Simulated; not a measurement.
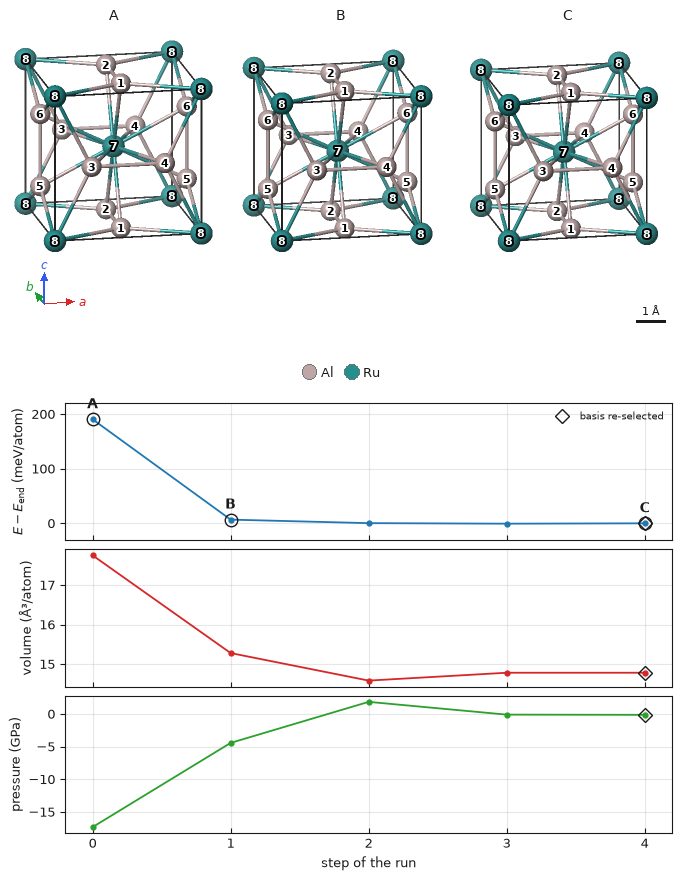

Frames of a relaxation of solid Al3Ru (a generated structure, set up in Pm-3n) (coarse preliminary run), marked on the history of the run. Style: ball-and-stick. Shown: the cell of the calculation, slightly off an axis.

All numbers below come from DFT PBE, scalar-relativistic, plane waves, PAW.

Input
```yaml
crystal:
  lattice:
    - [5.21713753, 0.0, 0.0]
    - [0.0, 5.21713753, 0.0]
    - [0.0, 0.0, 5.21713753]
  atoms:
    - { symbol: Al, position: [0.5, 0.25, 0.0] }
    - { symbol: Al, position: [0.5, 0.75, 0.0] }
    - { symbol: Al, position: [0.25, 0.0, 0.5] }
    - { symbol: Al, position: [0.75, 0.0, 0.5] }
    - { symbol: Al, position: [0.0, 0.5, 0.25] }
    - { symbol: Al, position: [0.0, 0.5, 0.75] }
    - { symbol: Ru, position: [0.5, 0.5, 0.5] }
    - { symbol: Ru, position: [0.0, 0.0, 0.0] }
basis:
  ecutwfc: 420
kpoints:
  mp_grid: { grid: [4, 4, 4] }
hamiltonian:
  xc: pbe
scf:
  occupations: { method: gaussian, width: 0.1 }
  lower_state_search: "off"
output:
  forces: true
  stress: true
  eigenvalues: true
relax:
  adjacent_minimum: "off"
  f_tol: 0.04
  max_steps: 70
  cell: { stress_tol: 0.4 }
```

Command:
```bash
dft run input.yaml --threads 1 --pin off --max-ram 2560MiB --backend cpu --events-out ev --progress --plain --runs-dir out
```

**What happens along the run?**

No atom moves by more than 0.005 Å relative to the cell. The drawn cell changes as follows: a = b = c 5.217 → 4.908 Å (−5.9 %); the volume changes by −16.7 %. Some distances before and after: Al1–Ru7 2.916 → 2.744 Å, Al1–Al2 2.609 → 2.454 Å. The space group stays Pm-3n (No. 223). After 3 accepted moves (4 points after the start) the energy has fallen by 190 meV per atom. All forces vanish by symmetry, so only the cell relaxes. The pressure goes from −17.32 to −0.13 GPa. The SCF was repeated once at an unchanged geometry on a basis and grid sized afresh for the cell, which shifted the energy by 0.7 meV per atom at most. The run took 14 s on 1 thread of Arm Neoverse V2, with other jobs on the host, peak memory 0.37 GiB. Energy changes below include the shifts from bases selected anew. From step 0 to 1: volume −13.9 %, energy −184 meV per atom. From step 1 to 4: volume −3.3 %, energy −6.8 meV per atom.
